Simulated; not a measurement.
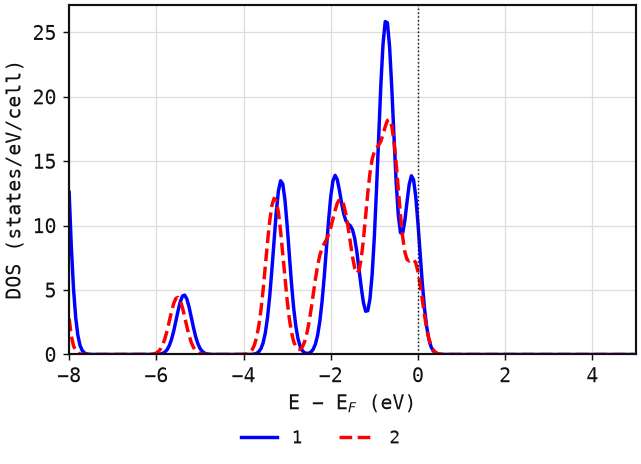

Densities of states of two runs on K₂SiF₆, space group Fm-3m, 9 atoms in the cell, cell charge +1 e, each from its own Fermi level, built from the levels of each run's k mesh with Gaussians 0.4 eV wide, which blur the band edges.

Base run: DFT with PBE, PAW plane waves, no spin polarisation, 4×4×4 k mesh, 420 eV cutoff, cold smearing of 0.22 eV.

The second run changes kpoints.mp_grid.shift from [0, 0, 0] to [0.5, 0.5, 0.5], basis.xc_grid from the default to 4 and magnetization from { spin_polarized: false } to { spin_polarized: true } (small starting moments).

Q: Which curve is the changed run?

A: Curve 2. The base run has no gap on its mesh; the changed run has no gap on its mesh and moments of 1.2 μB in all. Moments form in the changed run, which shifts the two spins' states against each other.

On the base run: The structure was built from a prototype or by substitution, so it need not be a known phase. The electron count is odd and the run has no spin polarisation, so a magnetic state may lie lower. The atoms aren't at rest in this cell (largest force 1.9 eV/Å), so the relaxed material can differ. The cell carries a charge of +1 e on a uniform background.

Of two timed runs behind this (inputs of 9 atoms), the shorter needed 2.2 s of wall time and the longer 8 s, on one thread (processor not recorded). Launch command: `dft run input.yaml --threads 1 --pin off --max-ram 2560MiB --backend cpu --events-out ev --progress --plain --runs-dir out`. The program was a development build.
